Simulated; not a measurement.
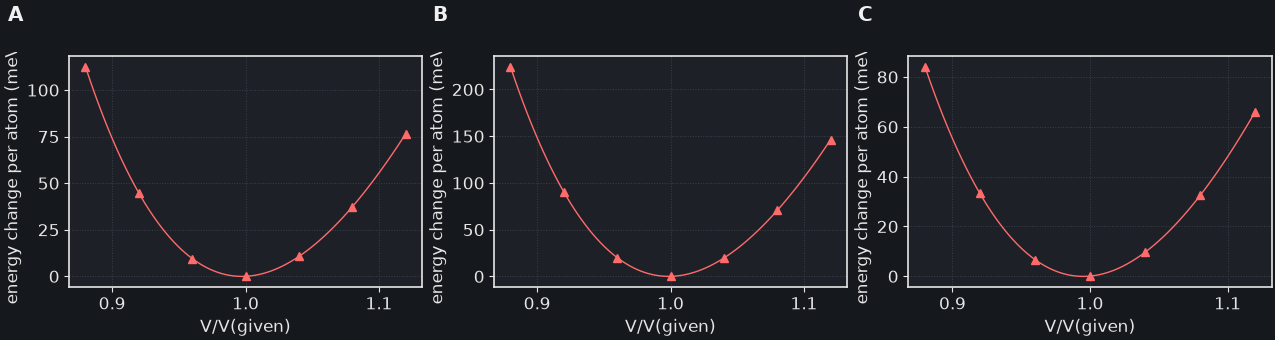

Each panel shows the energy change per atom against V/V(given) for one of these solids: Nb, Fd-3m (No. 227), 26.6 Å³/atom; Ni, P6_3/mmc (No. 194), 11.2 Å³/atom; Ru, P6/mmm (No. 191), 14.3 Å³/atom.

Computed with an electronic-structure code: plane-wave DFT, scalar-relativistic PAW made under PBE with cores redone for the functional, no dispersion; the given relaxed cell is scaled uniformly, energy at zero smearing counts from the unscaled cell, pressure at the given Fermi-Dirac smearing is positive in compression. Level: RPBE, no spin polarisation.

> Match the panels to the solids.

A is Ni (energy change per atom from 0 meV to 113 meV, V0 11.16 Å³/atom, B0 182 GPa); B is Ru (energy change per atom from 0 meV to 224 meV, V0 14.31 Å³/atom, B0 278 GPa); C is Nb (energy change per atom from 0.00 meV to 84.13 meV, V0 26.45 Å³/atom, B0 62 GPa).

For Ni, limits of the calculation: held non-magnetic: a magnetic state may lie lower.

Timing: 21 timed runs behind this (RPBE equation of state; inputs of 2 to 4 atoms) needed 0.95 to 6.3 s of wall time each (median 3.5 s), on 2 threads of AMD EPYC 7R13 (Zen 3) or Intel Xeon Platinum 8488C (Sapphire Rapids), where recorded. Some hosts were shared with other jobs. The program was a development build.
